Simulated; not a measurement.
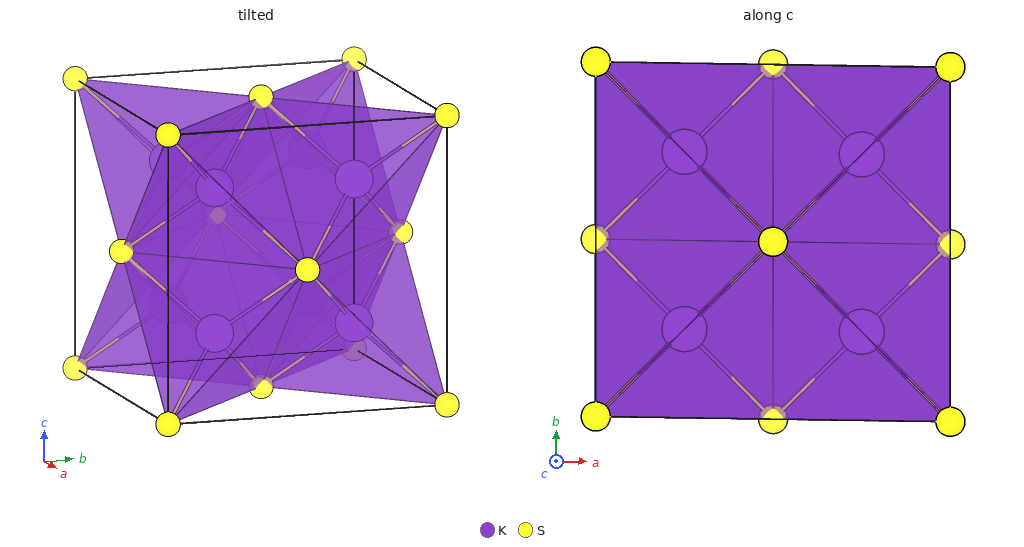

The figure gives a polyhedral picture of the atoms, viewed slightly off an axis and along the c axis. The wireframe shows the drawn cell (a repeat of the simulation cell).

K2S, a = 7.406 Å, b = 7.406 Å, c = 7.406 Å, α = 90.00°, β = 90.00°, γ = 90.86°. Strictly the space group is Immm (No. 71, within 0.01 Å). It is a distorted form of a face-centred cubic structure, space group Fm-3m (No. 225) within 0.25 Å: antifluorite. It goes back to a structure type filled with these elements by a generator (whether the compound takes this form wasn't checked). The cell was then strained or its atoms displaced on purpose. It was run through an electronic-structure code as a DFT input.

This one geometry was computed with an electronic-structure code (DFT, plane waves, PAW) at three levels of theory: PBE, HSE06 and r2SCAN. It was relaxed with r2SCAN and then strained.

> How does the band gap change with the level of theory?

PBE: a gap of 2.37 eV, indirect; r2SCAN: a gap of 2.74 eV, indirect; HSE06: a gap of 3.30 eV, indirect.

> Collect the results in a table.

| level | cutoff (eV) | k-mesh of the run's cell | gap (eV) | pressure (GPa) |
| --- | --- | --- | --- | --- |
| PBE | 420 | 6×6×6 | 2.37 | 0.4 |
| HSE06 | 420 | 4×4×4 | 3.30 | 0.1 |
| r2SCAN | 500 | 6×6×6 | 2.74 | 0.0 |

Gaps are taken on the k-mesh, the band path or extra points of each run.

Wall time of the runs with 3 atoms in the input: PBE single point, 1.1 s; r2SCAN single point, 2 s; HSE06 single point, 22 s. They ran on 4 threads of Intel Xeon 6975P-C (Granite Rapids). Launch command: `dft run input.yaml --threads 4 --pin off --max-ram 4608MiB --backend cpu --events-out ev --progress --plain --runs-dir out`. The times give a sense of scale, and aren't a controlled comparison. The hosts were shared, and the program was a development build.
